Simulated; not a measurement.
LaF$_{3}$: density-of-states calculation (part 2 of 2)

Continued. System: LaF$_{3}$ (P6₃/mmc, 8 atoms in the cell). Method: DFT PBE, spin-orbit coupling, plane waves, PAW; cutoff 420 eV, 8×8×4 k-mesh, Gaussian smearing of 0.05 eV.

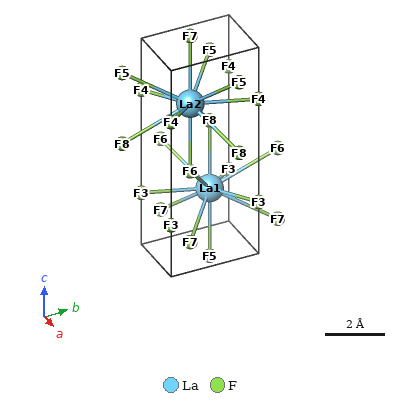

*The structure as given in the input (ball-and-stick view of the cell of the calculation, seen slightly off an axis; bonded neighbours outside the cell are drawn too; atoms are numbered from 1 in the order of the input).*

## Output, continued
```
  k-point 2: bands = ["-23.0734", "-23.0734", "-23.0734", "-23.0734", "-14.6332", "-14.6332", "-14.6332", "-14.6332", "-14.2030", "-14.2030", "-14.2030", "-14.2030", "-13.6136", "-13.6136", "-13.6136", "-13.6136", "-8.2291", "-8.2291", "-8.2291", "-8.2291", "-5.8793", "-5.8793", "-5.8793", "-5.8793", "-5.7380", "-5.7380", "-5.7380", "-5.7380", "2.7120", "2.7120", "2.7120", "2.7120", "2.7432", "2.7432", "2.7432", "2.7432", "3.8522", "3.8522", "3.8522", "3.8522", "4.2803", "4.2803", "4.2803", "4.2803", "4.4017", "4.4017", "4.4017", "4.4017", "4.4796", "4.4796", "4.4796", "4.4796", "4.8855", "4.8855", "4.8855", "4.8855", "5.3678", "5.3678", "5.3678", "5.3678", "5.4505", "5.4505", "5.4505", "5.4505", "11.6744", "11.6744", "11.6744", "11.6744", "11.6957", "11.6957", "11.6957", "11.6957", "11.7721", "11.7721", "11.7721", "11.7721", "11.9445", "11.9445", "11.9445", "11.9445"]
  k-point 29: bands = ["-22.9592", "-22.9592", "-22.9592", "-22.9592", "-14.9727", "-14.9727", "-14.9352", "-14.9352", "-14.2322", "-14.2322", "-14.2176", "-14.2176", "-13.7669", "-13.7669", "-13.7669", "-13.7669", "-8.3042", "-8.3042", "-7.9769", "-7.9769", "-6.1149", "-6.1149", "-5.8337", "-5.8337", "-5.5504", "-5.5504", "-5.4349", "-5.4349", "2.9942", "2.9942", "3.0092", "3.0092", "3.1362", "3.1362", "3.1676", "3.1676", "3.9711", "3.9711", "4.1160", "4.1160", "4.3242", "4.3242", "4.3246", "4.3246", "4.4398", "4.4398", "4.4519", "4.4519", "4.5720", "4.5720", "4.5728", "4.5728", "4.9297", "4.9297", "4.9599", "4.9599", "5.1944", "5.1944", "5.2015", "5.2015", "5.4941", "5.4941", "5.5120", "5.5120", "11.6062", "11.6062", "11.6681", "11.6681", "11.6779", "11.6779", "11.7433", "11.7433", "11.7570", "11.7570", "11.7760", "11.7760", "11.8929", "11.8929", "11.9170", "11.9170"]
--- Löwdin populations: 8 sites ---
  site symbol       q [e]
     0     La      9.6899
     1     La      9.6899
     2      F      7.3719
     3      F      7.3719
     4      F      7.4384
     5      F      7.4384
     6      F      7.4384
     7      F      7.4384
  spilling = 0.001917 (of n_electrons = 64.000000)
--- Occupation matrices: 2 shells (Löwdin-built; ε = 2.00e-2, provisional) ---
  La0 f_4F: site group D3h (-6m2)
  La0 f_4F spinor Tr n = 0.2368  λ = 0.010 0.010 0.011 0.011 0.011 0.011 0.014 0.014 0.014 0.014 0.026 0.026 0.032 0.032  [14× z3 0.14 E1/2(0.43)]
  La1 f_4F: site group D3h (-6m2)
  La1 f_4F spinor Tr n = 0.2368  λ = 0.010 0.010 0.011 0.011 0.011 0.011 0.014 0.014 0.014 0.014 0.026 0.026 0.032 0.032  [14× z3 0.14 E1/2(0.43)]
  Tr n, λ and their labels are of the run-group-symmetrised matrices; stabiliser: 48 of 48 elements of G0×{1,Θ} (closed), max defect 1.6e-16 at τ = 4.2e-3
```

## File populations.tsv
```
# site	symbol	l	j	q
# orbitals = lowdin
# n_electrons = 64.000000
# spilling = 0.001917
# projection_atom_La: [Kr 4d10] 4f0 5s2 5p6 5d1 6s2
0	La	0_5S	0.5	1.953627
0	La	0_6S	0.5	0.289589
0	La	1_5P	0.5	1.991367
0	La	1_5P	1.5	3.979074
0	La	2_5D	1.5	0.495311
0	La	2_5D	2.5	0.744170
0	La	3_4F	2.5	0.102481
0	La	3_4F	3.5	0.134320
1	La	0_5S	0.5	1.953627
1	La	0_6S	0.5	0.289589
1	La	1_5P	0.5	1.991367
1	La	1_5P	1.5	3.979074
1	La	2_5D	1.5	0.495311
1	La	2_5D	2.5	0.744170
1	La	3_4F	2.5	0.102481
1	La	3_4F	3.5	0.134320
2	F	0_2S	0.5	1.842919
2	F	1_2P	0.5	1.845054
2	F	1_2P	1.5	3.683935
3	F	0_2S	0.5	1.842919
3	F	1_2P	0.5	1.845054
3	F	1_2P	1.5	3.683935
4	F	0_2S	0.5	1.866862
4	F	1_2P	0.5	1.858844
4	F	1_2P	1.5	3.712691
5	F	0_2S	0.5	1.866862
5	F	1_2P	0.5	1.858844
5	F	1_2P	1.5	3.712691
6	F	0_2S	0.5	1.866862
6	F	1_2P	0.5	1.858844
6	F	1_2P	1.5	3.712691
7	F	0_2S	0.5	1.866862
7	F	1_2P	0.5	1.858844
7	F	1_2P	1.5	3.712691
```

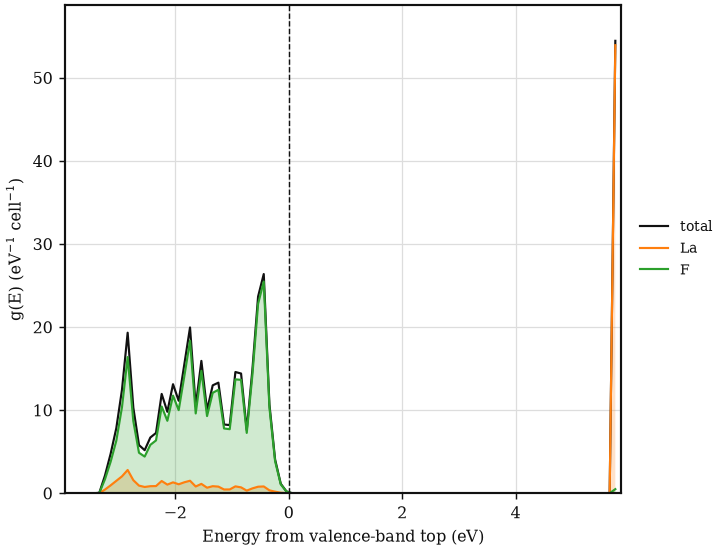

*Density of states (projected on Löwdin-orthogonalised atomic shells), with energies from the valence-band top.*

There is a gap of 5.72 eV on the k-point mesh.

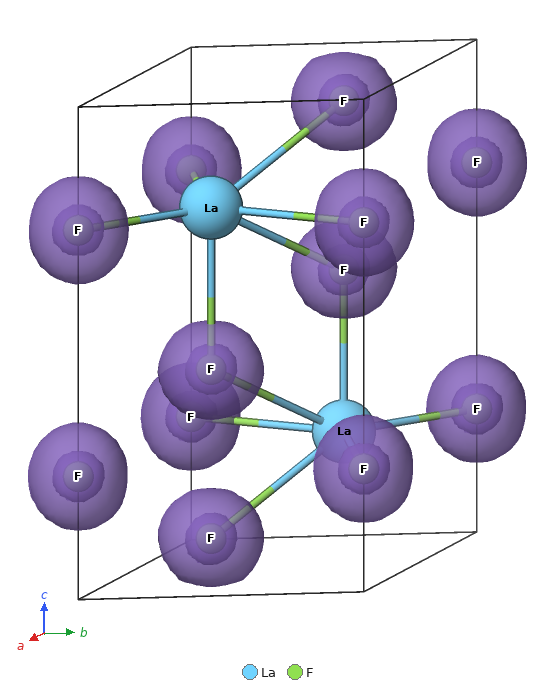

*Isosurface of the electron localisation function at 0.75 (purple), seen slightly off an axis. Only the valence region is drawn (cores and ρ < 0.01 e/Å³ removed). Sticks mark near contacts. The outline is the cell set on symmetry axes.*

Along the contacts the grid gives the following. La–F (2.42 Å): the ELF is about 0.25 at the midpoint and 0.10 at its lowest between the atoms (two separate closed shells). The fields are those of the smooth PAW valence density.

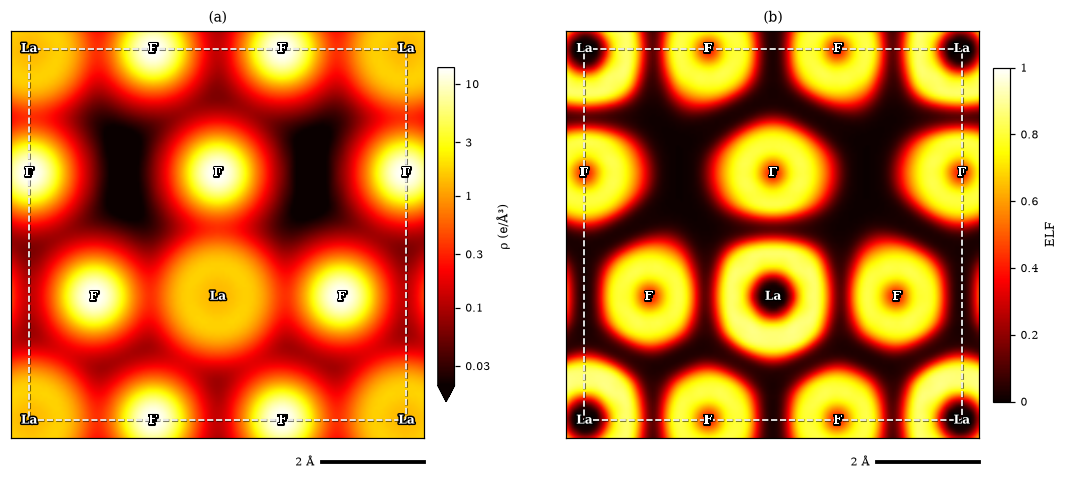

*(a) valence charge density (pseudo); (b) electron localisation function on the (110) plane of the conventional cell.*

The section cuts through La and F sites. La–F (2.42 Å): the density is about 0.4 e/Å³ at the midpoint, with its minimum of 0.34 e/Å³ about 1.3 Å from La; the ELF is about 0.25 at the midpoint and 0.10 at its lowest between the atoms (a largely ionic contact). Away from the nuclei the density in this plane falls to 0.01 e/Å³ at its lowest. The strong features right at La lie inside the PAW spheres (semicore, d or f shells) and say nothing about bonding.

The run was set up as follows.

## Input file
```yaml
crystal:
  lattice:
    - [4.1981500116, 1.0e-10, 0.0]
    - [-2.0990750058, 3.6357045589, 0.0]
    - [0.0, 0.0, 7.3845925415]
  atoms:
    - { symbol: La, position: [0.3333333333, 0.6666666667, 0.25] }
    - { symbol: La, position: [0.6666666667, 0.3333333333, 0.75] }
    - { symbol: F, position: [0.0, 0.0, 0.25] }
    - { symbol: F, position: [0.0, 0.0, 0.75] }
    - { symbol: F, position: [0.3333333333, 0.6666666667, 0.9215400707] }
    - { symbol: F, position: [0.6666666667, 0.3333333333, 0.4215400707] }
    - { symbol: F, position: [0.6666666667, 0.3333333333, 0.0784599293] }
    - { symbol: F, position: [0.3333333333, 0.6666666667, 0.5784599293] }
basis:
  ecutwfc: 420
  ecutrho_ratio: 4
kpoints:
  mp_grid: { grid: [8, 8, 4] }
hamiltonian:
  xc: pbe
scf:
  occupations: { method: gaussian, width: 0.05 }
output:
  forces: true
  stress: true
  eigenvalues: true
  populations: true
  hubbard: { sites: [{ species: La, l: f }] }
  dos: { projected: true, de: 0.02 }
  write_density: true
  write_potential: true
  elf: true
  volumetric_format: npy
magnetization:
  noncollinear: true
  spin_orbit: true
```

Launched with:
```bash
dft run input.yaml --threads 4 --pin off --max-ram 8192MiB --backend cpu --events-out ev --progress --plain --runs-dir out
```

## Summary

```json
{"quantity": "outcome", "value": "converged"}
{"quantity": "space group (tolerance 0.01 Å)", "value": "P6₃/mmc (194)"}
{"quantity": "electrons treated", "value": "64"}
{"quantity": "free energy", "value": "−17377.3557 eV"}
{"quantity": "Fermi energy", "value": "8.741 eV"}
{"quantity": "gap on the k-point mesh", "value": "5.72 eV"}
{"quantity": "net moment of the cell", "value": "0.00 μB"}
{"quantity": "integrated absolute moment", "value": "0.00 μB"}
{"quantity": "pressure", "value": "0.01 GPa"}
{"quantity": "largest force (length of the vector)", "value": "0.001 eV/Å"}
{"quantity": "hardware", "value": "4 threads of Arm Neoverse V1, 24 GiB of memory available, shared host"}
{"quantity": "wall time", "value": "28 s (CPU time 1.8 min)"}
{"quantity": "peak memory", "value": "1.1 GiB"}
```
